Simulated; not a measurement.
System: Tl, space group P6/mmm (No. 191).

The given structure:
```xyz
3
Lattice="5.6325 0.0000 0.0000 -2.8163 4.8779 0.0000 0.0000 0.0000 3.4616" Properties=species:S:1:pos:R:3 pbc="T T T"
Tl    5.6325    0.0000    0.0000
Tl    0.0000    3.2519    1.7308
Tl    2.8163    1.6260    1.7308
```

Input of one of the runs behind the figure:
```
crystal:
  lattice:
    - [5.5563981802, 0.0, 0.0]
    - [-2.7781990901, 4.8119819776, 0.0]
    - [0.0, 0.0, 3.4148357882]
  atoms:
    - { symbol: Tl, position: [1.0, 0.0, 0.0] }
    - { symbol: Tl, position: [0.3333333333, 0.6666666667, 0.5] }
    - { symbol: Tl, position: [0.6666666667, 0.3333333333, 0.5] }
hamiltonian:
  xc: pbe
  pseudopotentials:
    kind: paw
    paw:
      Tl: "pseudopotentials/Tl.paw"
basis:
  ecutwfc: 420
  fft_grid_basis: typed
kpoints:
  mp_grid: { grid: [7, 7, 10], shift: [0, 0, 0] }
magnetization:
  spin_polarized: false
scf:
  occupations: { method: fermi_dirac, width: 0.1 }
  lower_state_search: "off"
output:
  stress: true
  write_density: true
  write_potential: true
  elf: true
  volumetric_format: npy
```

Launched with:
```bash
dft run input.yaml --threads 1 --pin off --max-ram 3584MiB --backend cpu --events-out ev --progress --plain --runs-dir out
```

Computed with an electronic-structure code: plane-wave DFT, scalar-relativistic PAW made under PBE with cores redone for the functional, no dispersion; the given relaxed cell is scaled uniformly, energy at zero smearing counts from the unscaled cell, pressure at the given Fermi-Dirac smearing is positive in compression. Level: PBE, no spin polarisation.

wave cutoff 420 eV; smearing width 0.1 eV; k mesh 7×7×10.

V(given) is 31.70 Å³/atom.

Describe the result: the energy change per atom and pressure against V/V(given). The V/V(given) takes the values 0.88, 0.92, 0.96, 1.00, 1.04, 1.08, 1.12.

A third-order Birch–Murnaghan fit gives V0 = 31.57 Å³/atom, B0 = 25.7 GPa and B′ = 5.6. The energy change per atom is 44.94 meV at V/V(given) 0.88 and 30.37 meV at 1.12; the lowest computed point is at V/V(given) 1.00 (0.00 meV), and no other minimum shows. The pressure falls from 4.58 GPa at V/V(given) 0.88 to −2.10 GPa at 1.12, and changes sign near 1.00.

| V/V(given) | energy change per atom (meV) | pressure (GPa) |
| --- | --- | --- |
| 0.88 | 44.94 | 4.58 |
| 0.92 | 17.45 | 2.63 |
| 0.96 | 3.52 | 1.14 |
| 1.00 | 0.00 | −0.01 |
| 1.04 | 4.47 | −0.90 |
| 1.08 | 15.07 | −1.58 |
| 1.12 | 30.37 | −2.10 |

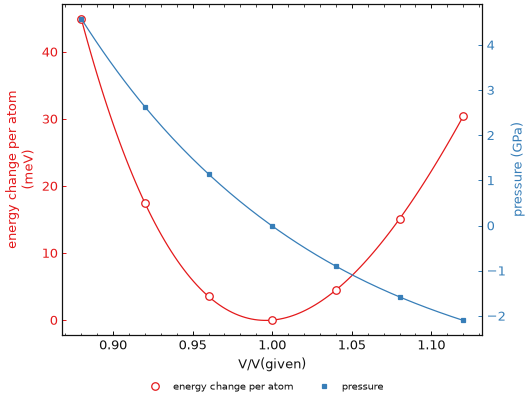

Cost: 7 timed runs behind this (PBE equation of state; inputs of 3 atoms) took 6.5 to 9.8 s of wall time each (median 7.5 s), on one thread of Intel Xeon Platinum 8259CL (Skylake/Cascade Lake). The hosts were shared, and the program was a development build.
